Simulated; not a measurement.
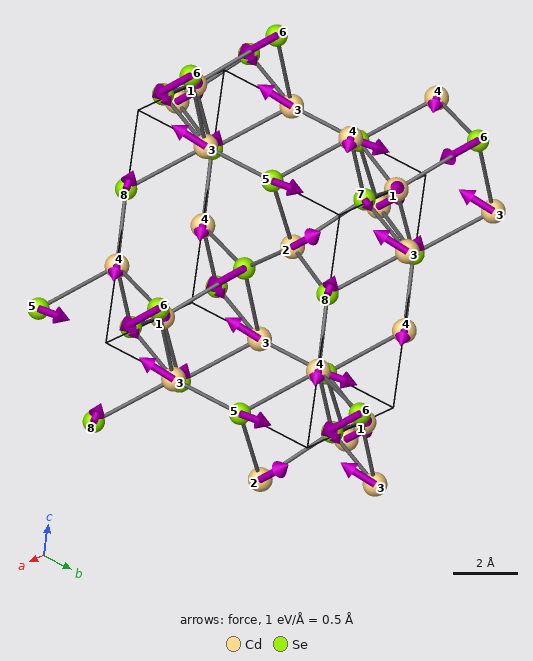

Starting geometry of solid CdSe (a generated structure, set up in P1) (coarse preliminary run) with the computed forces as purple arrows. A ball-and-stick model of the cell of the calculation, seen slightly off an axis.

Theory: DFT PBE, scalar-relativistic, plane waves, PAW.

The input:
```yaml
crystal:
  lattice:
    - [-4.2540002171, 4.1213601362, 4.3980169734]
    - [4.1261527393, -4.0651818773, 4.2139912366]
    - [4.4186917214, 4.2298733817, -4.3418387145]
  atoms:
    - { symbol: Cd, position: [0.2949172104, 0.9834407785, 0.9806519942] }
    - { symbol: Cd, position: [0.6644288841, 0.6776478257, 0.6610595547] }
    - { symbol: Cd, position: [1.0009334012, 0.3366419653, -0.003835406] }
    - { symbol: Cd, position: [-0.0207127207, -0.0061401019, 0.3240576322] }
    - { symbol: Se, position: [1.0211322488, 0.6737388735, 0.0036178158] }
    - { symbol: Se, position: [0.3540353698, 0.3524522129, 0.3674605906] }
    - { symbol: Se, position: [0.6759383712, 0.9843435519, 1.0049843562] }
    - { symbol: Se, position: [0.0093272351, -0.0021251058, 0.6620034623] }
basis:
  ecutwfc: 420
kpoints:
  mp_grid: { grid: [2, 2, 2] }
hamiltonian:
  xc: pbe
scf:
  occupations: { method: gaussian, width: 0.1 }
  lower_state_search: "off"
output:
  forces: true
  stress: true
  eigenvalues: true
relax:
  adjacent_minimum: "off"
  f_tol: 0.025
  max_steps: 60
  cell: { stress_tol: 0.25 }
```

Launched with:
```bash
dft run input.yaml --threads 1 --pin off --max-ram 2560MiB --backend cpu --events-out ev --progress --plain --runs-dir out
```

Q: What follows when this structure is relaxed?

A: It isn't relaxed: the largest force vector, on Se6, is 3.77 eV/Å. The final displacements follow the starting forces only in part (cosine between the two patterns 0.80). After 4 accepted moves (5 points after the start) the energy has fallen by 146 meV per atom. Largest force component: 2.3 eV/Å at the start, 0.0071 eV/Å at the end. Pressure: 0.76 GPa at the start and 0.00 GPa at the end. At 1 point the geometry stayed and the basis and grid were re-selected for the new cell (energy shift of 0.1 meV per atom at most each time). The atom that moves furthest relative to the cell is Se6 (0.24 Å along [−2 −2 −3]). Largest moves by element: Se 0.24 Å, Cd 0.17 Å. Cell: a 7.377 → 7.321 Å (−0.8 %), b 7.163 → 7.323 Å (+2.2 %), c 7.501 → 7.322 Å (−2.4 %), α 108.7° → 109.6°, β 111.7° → 109.5°, γ 107.4° → 109.3°. Volume −1.6 %. Near-neighbour distances that change, for instance: Cd2–Se6 2.304 → 2.593 Å, Cd1–Se6 3.007 → 2.734 Å, Cd4–Se6 2.984 → 2.730 Å, Cd3–Se6 2.969 → 2.729 Å. Among the angles between lasting bonds that change: Cd2–Se7–Cd4 98.9° → 88.2°, Cd1–Se6–Cd3 78.8° → 88.1°, Se6–Cd1–Se8 100.0° → 91.7°. The space group, which depends on the tolerance, stays P1 (No. 1).

Cost: the PBE cell relaxation behind this (8 atoms in its input) took 73 s of wall time on one thread of Arm Neoverse V2, with a peak memory of 0.6 GiB. The host was shared with other jobs. The program was a development build.
